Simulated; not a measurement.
# NbC: LDA, GGA and meta-GGA on one cell, part 2 of 2

Aim: hold the geometry of NbC and change the functional (LDA, PBEsol, r²SCAN), with LAPW and PAW, to see how pressure and electronic structure move. Some runs scale the volume too.

Several functionals; a cell built from a prototype (rocksalt type), not taken from measurement. The steps go on from the part before.

## 7. PBEsol, PAW, volume × 1.04

input.yaml reads:

```yaml
crystal:
  lattice:
    - [0.0, 2.2722084809, 2.2722084809]
    - [2.2722084809, 0.0, 2.2722084809]
    - [2.2722084809, 2.2722084809, 0.0]
  atoms:
    - { symbol: Nb, position: [0.0, 0.0, 0.0] }
    - { symbol: C, position: [0.5, 0.5, 0.5] }
kpoints:
  mp_grid: { grid: [16, 16, 16] }
scf:
  occupations: { method: fermi_dirac, width: 0.08 }
hamiltonian:
  xc: pbesol
  pseudopotentials: { kind: paw }
output:
  forces: true
  stress: true
  eigenvalues: true
  efg: { contact_densities: true }
```

Log, cut to the lines that bear on the results:

```text
Nb: output.efg is read without spin–orbit coupling, which moves field gradients at and beside such atoms by some per cent and up to a factor of two; PAW files take it under magnetization.noncollinear and magnetization.spin_orbit
[...]
Pseudopotentials: kind: paw
Pseudopotential: Nb, paw, valence charge 13, recommended cutoff 420 eV (normal)
Pseudopotential: C, paw, valence charge 4, recommended cutoff 420 eV (normal)
Functional definition: PBEsol
[...]
Crystal: 2 atoms, lattice volume = 23.463 Å³
Basis set: ecut = 420 eV, 459 PW (Γ), exchange–correlation on 48×48×48 points (8 copies of the dense FFT grid, shifted against one another)
Bands: 13, of which v1, the nominal top of the filled ones, is band 9 counted from 1 (8 counted from 0)
Symmetry: 48 space group operations
Space group: Fm-3m (ITA 225), of the structure as read, at distance tolerance 2.9e-5 Å
k-points: 145 of 4096
[...]
  atom   1  Nb    -0.00000000    -0.00000000    -0.00000000
  atom   2  C      0.00000000    -0.00000000     0.00000000
[...]
--- Stress (GPa, compression-positive) ---
      -17.634949       0.000000      -0.000000
        0.000000     -17.634949      -0.000000
       -0.000000       0.000000     -17.634949
  P = ⅓ Tr σ = -17.6349 GPa (-176.349 kbar)
--- PAW observables at the nuclei: V_zz in 10²¹ V/m², potentials from the cell's mean, atoms counted from 1 ---
  atom   1  Nb V_zz =    -0.000000   η = 0.0000   by run symmetry: forbidden
            electrostatic potential = -6142.918408 V   contact ρ = 540030.827486 e/Å³
  atom   2  C  V_zz =    -0.000000   η = 0.0000   by run symmetry: forbidden
            electrostatic potential = -424.880130 V   contact ρ = 862.090302 e/Å³
--- Band table (eV; the first three rows and the last of 145) ---
  k-point 0: bands = ["-38.0496", "-13.8320", "-13.8320", "-13.8320", "4.5030", "16.4023", "16.4023", "16.4023", "17.4857", "17.4857", "17.4857", "17.9569", "17.9569", "24.6959", "27.5102", "39.0245", "39.0245"]
[...]
```

Wall time 5.3 s (1 thread, shared host).

Read from it: pressure -17.63 GPa; no gap.

## 8. r²SCAN, LAPW

input.yaml reads:

```yaml
crystal:
  lattice:
    - [0.0, 2.2426959394, 2.2426959394]
    - [2.2426959394, 0.0, 2.2426959394]
    - [2.2426959394, 2.2426959394, 0.0]
  atoms:
    - { symbol: Nb, position: [0.0, 0.0, 0.0] }
    - { symbol: C, position: [0.5, 0.5, 0.5] }
kpoints:
  mp_grid: { grid: [16, 16, 16] }
  band_path:
    path:
      - [0.0, 0.0, 0.0]
      - [0.5, 0.0, 0.5]
      - [0.625, 0.25, 0.625]
      - [0.375, 0.375, 0.75]
      - [0.0, 0.0, 0.0]
      - [0.5, 0.5, 0.5]
      - [0.5, 0.25, 0.75]
      - [0.5, 0.0, 0.5]
    npoints: 5
scf:
  occupations: { method: fermi_dirac, width: 0.08 }
hamiltonian:
  xc: r2scan
  pseudopotentials: { kind: all_electron, lapw: { basis_error: 0.001 } }
output:
  forces: true
  stress: true
  eigenvalues: true
```

Log, cut to the lines that bear on the results:

```text
LAPW: plane waves up to 8.671 Å⁻¹, error target 1.0e-3 eV per atom; small_component_spin mean_spin; C in spheres of 0.985 Å, 6 of its electrons in bands, Dirac shells []; Nb in spheres of 1.258 Å, 31 of its electrons in bands, Dirac shells []
[...]
[... 3 set-up lines as earlier in the session ...]
Functional definition: r2SCAN
[...]
Crystal: 2 atoms, lattice volume = 22.560 Å³
Basis set: ecut = 286.43425341410335 eV, 259 PW (Γ), exchange–correlation at level 3
Bands: 23, of which v1, the nominal top of the filled ones, is band 19 counted from 1 (18 counted from 0)
[... 2 set-up lines as earlier in the session ...]
k-points: 145 of 4096
[...]
the basis was enlarged: its passes take 2.5 MiB over the memory plan, 1 of 1 planned eigensolver slots
[...]
SCF iter  10: F=-105000.464267 eV  HF=-105000.464267 eV  |F-HF|=1.88e-8  |Δ(HF+E_count)|=   1.16e-7  Δρ=7.51e-6  dr2=1.08e-8  dr2_τ=5.73e-10  ethr=6.36e-10  ⟨swp⟩=3.0  Hψ=11293  notcnv=0
[...]
NSCF: frozen V_eff on 36 k-points
SCF converged after 10 iterations
Free energy (F): -105000.464267 eV
[...]
E sigma→0 (E₀):  -105000.457007 eV
Entropy (-TS):   -0.014520 eV (-7.260 meV/atom)
Fermi energy:    20.490683 eV
[...]
--- Forces (eV/Å), atoms counted from 1 ---
  atom   1  Nb    -0.00000000     0.00000000    -0.00000000
  atom   2  C      0.00000000    -0.00000000    -0.00000000
[...]
--- Stress (GPa, compression-positive) ---
       -0.718088      -0.000000      -0.000000
       -0.000000      -0.718088       0.000000
       -0.000000       0.000000      -0.718088
  P = ⅓ Tr σ = -0.7181 GPa (-7.181 kbar)
--- Band table (eV; the first three rows and the last of 145) ---
[...]
```

It took 40 s on 1 thread, shared host.

Read from it: pressure -0.72 GPa; no gap.

## 9. r²SCAN, PAW

input.yaml: that of step 8 with these lines changed.

```diff
@@ -25,3 +25,3 @@
   xc: r2scan
-  pseudopotentials: { kind: all_electron, lapw: { basis_error: 0.001 } }
+  pseudopotentials: { kind: paw }
 output:
@@ -30 +30,2 @@
   eigenvalues: true
+  efg: { contact_densities: true }
```

Log, cut to the lines that bear on the results:

```text
Nb: output.efg is read without spin–orbit coupling, which moves field gradients at and beside such atoms by some per cent and up to a factor of two; PAW files take it under magnetization.noncollinear and magnetization.spin_orbit
[...]
[... 1 set-up line as earlier in the session ...]
Pseudopotential: Nb, paw, valence charge 13, recommended cutoff 500 eV (meta_gga)
Pseudopotential: C, paw, valence charge 4, recommended cutoff 500 eV (meta_gga)
[... 1 set-up line as earlier in the session ...]
[...]
Crystal: 2 atoms, lattice volume = 22.560 Å³
Basis set: ecut = 500 eV, 537 PW (Γ), exchange–correlation on 96×96×96 points (64 copies of the dense FFT grid, shifted against one another)
Bands: 13, of which v1, the nominal top of the filled ones, is band 9 counted from 1 (8 counted from 0)
[... 2 set-up lines as earlier in the session ...]
k-points: 145 of 4096
[...]
  atom   1  Nb    -0.00000000    -0.00000000     0.00000000
  atom   2  C      0.00000000    -0.00000000     0.00000000
[...]
--- Stress (GPa, compression-positive) ---
       -0.712172      -0.000000       0.000000
        0.000000      -0.712172       0.000000
        0.000000      -0.000000      -0.712172
  P = ⅓ Tr σ = -0.7122 GPa (-7.122 kbar)
--- PAW observables at the nuclei: V_zz in 10²¹ V/m², potentials from the cell's mean, atoms counted from 1 ---
  atom   1  Nb V_zz =    -0.000000   η = 0.0000   by run symmetry: forbidden
            electrostatic potential = -6143.301444 V   contact ρ = 540518.377444 e/Å³
  atom   2  C  V_zz =    -0.000000   η = 0.0000   by run symmetry: forbidden
            electrostatic potential = -426.189365 V   contact ρ = 866.976797 e/Å³
--- Band table (eV; the first three rows and the last of 145) ---
  k-point 0: bands = ["-39.0229", "-14.0051", "-14.0051", "-14.0051", "4.4319", "17.3880", "17.3880", "17.3880", "18.3556", "18.3556", "18.3556", "19.0175", "19.0175", "26.7475", "29.3221", "41.3470", "41.3470"]
[...]
```

Run time: 12 s. Hardware: 1 thread, shared host.

Read from it: pressure -0.71 GPa; no gap.

## 10. r²SCAN, LAPW, volume × 0.96

input.yaml reads:

```yaml
crystal:
  lattice:
    - [0.0, 2.2123855219, 2.2123855219]
    - [2.2123855219, 0.0, 2.2123855219]
    - [2.2123855219, 2.2123855219, 0.0]
  atoms:
    - { symbol: Nb, position: [0.0, 0.0, 0.0] }
    - { symbol: C, position: [0.5, 0.5, 0.5] }
kpoints:
  mp_grid: { grid: [16, 16, 16] }
scf:
  occupations: { method: fermi_dirac, width: 0.08 }
hamiltonian:
  xc: r2scan
  pseudopotentials: { kind: all_electron, lapw: { basis_error: 0.001 } }
output:
  forces: true
  stress: true
  eigenvalues: true
```

Log, cut to the lines that bear on the results:

```text
LAPW: plane waves up to 8.785 Å⁻¹, error target 1.0e-3 eV per atom; small_component_spin mean_spin; C in spheres of 0.971 Å, 6 of its electrons in bands, Dirac shells []; Nb in spheres of 1.241 Å, 31 of its electrons in bands, Dirac shells []
[...]
[... 4 set-up lines as earlier in the session ...]
[...]
Crystal: 2 atoms, lattice volume = 21.658 Å³
Basis set: ecut = 294.0231638035396 eV, 259 PW (Γ), exchange–correlation at level 3
Bands: 23, of which v1, the nominal top of the filled ones, is band 19 counted from 1 (18 counted from 0)
[... 2 set-up lines as earlier in the session ...]
k-points: 145 of 4096
[...]
the basis was enlarged: its passes take 2.5 MiB over the memory plan, 1 of 1 planned eigensolver slots
[...]
SCF iter  10: F=-105000.431112 eV  HF=-105000.431112 eV  |F-HF|=1.41e-8  |Δ(HF+E_count)|=   1.03e-7  Δρ=6.26e-6  dr2=6.03e-9  dr2_τ=3.48e-10  ethr=5.17e-10  ⟨swp⟩=3.0  Hψ=11315  notcnv=0
[...]
SCF converged after 10 iterations
Free energy (F): -105000.431112 eV
[...]
E sigma→0 (E₀):  -105000.424194 eV
Entropy (-TS):   -0.013836 eV (-6.918 meV/atom)
Fermi energy:    21.426536 eV
[...]
--- Forces (eV/Å), atoms counted from 1 ---
  atom   1  Nb    -0.00000000    -0.00000000    -0.00000000
  atom   2  C      0.00000000    -0.00000000    -0.00000000
[...]
--- Stress (GPa, compression-positive) ---
       12.966222       0.000000      -0.000000
        0.000000      12.966222       0.000000
       -0.000000       0.000000      12.966222
  P = ⅓ Tr σ = 12.9662 GPa (129.662 kbar)
--- Band table (eV; the first three rows and the last of 145) ---
[...]
```

Run time: 36 s. Hardware: 1 thread, shared host.

Result: pressure 12.97 GPa; no gap.

## 11. r²SCAN, PAW, volume × 0.96

input.yaml: that of step 10 with these lines changed.

```diff
@@ -14,3 +14,3 @@
   xc: r2scan
-  pseudopotentials: { kind: all_electron, lapw: { basis_error: 0.001 } }
+  pseudopotentials: { kind: paw }
 output:
@@ -19 +19,2 @@
   eigenvalues: true
+  efg: { contact_densities: true }
```

Log, cut to the lines that bear on the results:

```text
Nb: output.efg is read without spin–orbit coupling, which moves field gradients at and beside such atoms by some per cent and up to a factor of two; PAW files take it under magnetization.noncollinear and magnetization.spin_orbit
[...]
[... 4 set-up lines as earlier in the session ...]
[...]
Crystal: 2 atoms, lattice volume = 21.658 Å³
Basis set: ecut = 500 eV, 537 PW (Γ), exchange–correlation on 96×96×96 points (64 copies of the dense FFT grid, shifted against one another)
Bands: 13, of which v1, the nominal top of the filled ones, is band 9 counted from 1 (8 counted from 0)
[... 2 set-up lines as earlier in the session ...]
k-points: 145 of 4096
[...]
  atom   1  Nb    -0.00000000     0.00000000    -0.00000000
  atom   2  C      0.00000000    -0.00000000    -0.00000000
[...]
--- Stress (GPa, compression-positive) ---
       12.978343       0.000000      -0.000000
        0.000000      12.978343       0.000000
        0.000000       0.000000      12.978343
  P = ⅓ Tr σ = 12.9783 GPa (129.783 kbar)
--- PAW observables at the nuclei: V_zz in 10²¹ V/m², potentials from the cell's mean, atoms counted from 1 ---
  atom   1  Nb V_zz =    +0.000000   η = 0.0000   by run symmetry: forbidden
            electrostatic potential = -6144.474934 V   contact ρ = 540519.867939 e/Å³
  atom   2  C  V_zz =    -0.000000   η = 0.0000   by run symmetry: forbidden
            electrostatic potential = -427.273417 V   contact ρ = 867.039060 e/Å³
--- Band table (eV; the first three rows and the last of 145) ---
  k-point 0: bands = ["-38.0873", "-13.0363", "-13.0363", "-13.0363", "5.0762", "18.1770", "18.1770", "18.1770", "19.1815", "19.1815", "19.1815", "19.9166", "19.9166", "28.1049", "30.1742", "42.9578", "42.9578"]
[...]
```

Run time: 8.7 s. Hardware: 1 thread, shared host.

This run gives: pressure 12.98 GPa; no gap.

## 12. Comparison

| run | pressure (GPa) | SCF cycles, all passes |
| --- | --- | --- |
| LDA, LAPW | -12.02 | 10 |
| LDA, PAW | -12.02 | 6 |
| PBEsol, LAPW | -7.25 | 10 |
| PBEsol, PAW | -7.22 | 6 |
| PBEsol, LAPW, volume × 1.04 | -17.66 | 10 |
| PBEsol, PAW, volume × 1.04 | -17.63 | 6 |
| r²SCAN, LAPW | -0.72 | 10 |
| r²SCAN, PAW | -0.71 | 6 |
| r²SCAN, LAPW, volume × 0.96 | 12.97 | 10 |
| r²SCAN, PAW, volume × 0.96 | 12.98 | 6 |

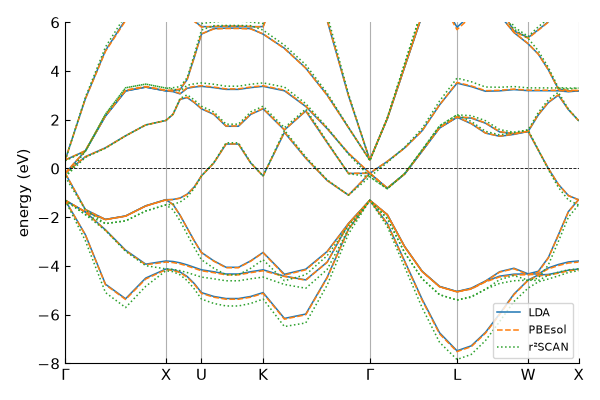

The leg U–K joins two equivalent points. Bands of 3 runs (LDA; PBEsol; r²SCAN) drawn together, counted from each run's Fermi level.

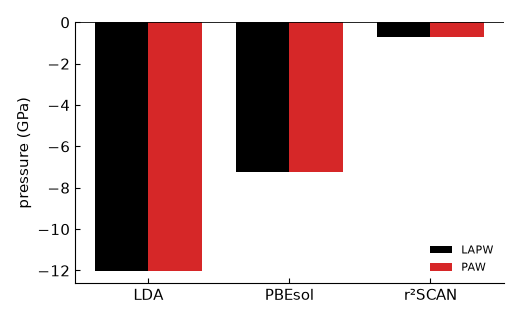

Pressure at the given cell by functional.

## 13. Results

The summary covers parts 1 to 2.

| quantity | value |
| --- | --- |
| pressure, LDA (LAPW) | -12.02 GPa |
| pressure, PBEsol (LAPW) | -7.25 GPa |
| pressure, r²SCAN (LAPW) | -0.72 GPa |
| pressure, PBEsol, LAPW, volume × 1.04 | -17.66 GPa |
| pressure, r²SCAN, LAPW, volume × 0.96 | 12.97 GPa |

At the same cell the pressure rises in the order LDA (-12.0 GPa) < PBEsol (-7.3 GPa) < r²SCAN (-0.7 GPa) (LAPW): the lower it is, the smaller the cell that the functional wants. A straight line through the two r²SCAN volumes puts zero pressure near 11.26 Å³/atom. Over the pairs set side by side here (LDA, PBEsol, PBEsol, r²SCAN, r²SCAN), PAW stays within 0.04 GPa of LAPW.
